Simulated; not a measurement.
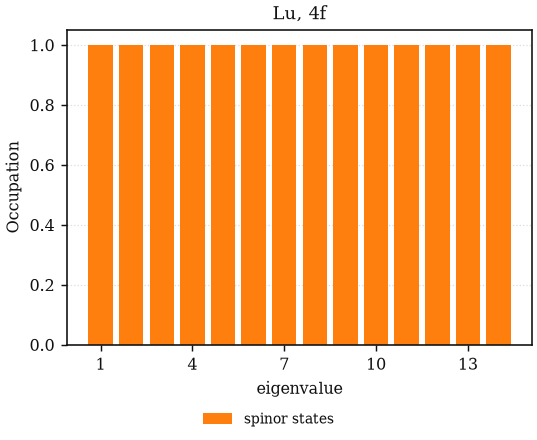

Eigenvalues of the local occupation matrix of the f shell (Löwdin-orthogonalised atomic projectors).

Structure: LuSe, space group I4mm, 2 atoms in the cell, rocksalt type, atom 2 (Se) moved 0.02 A along y.

DFT PBE, spin-orbit coupling, plane waves, PAW, 10×10×10 k mesh, 420 eV cutoff, Gaussian smearing of 0.05 eV.

What configuration do these occupations show?

Answer. Counting eigenvalues over 0.6 as filled, Lu has 14 filled f states (f¹⁴); the eigenvalues sum to 14.0.

A run of the PBE single point with spin-orbit coupling behind this took 51 s of wall time on 4 threads of AMD EPYC (Zen 3). Shared host; development build.
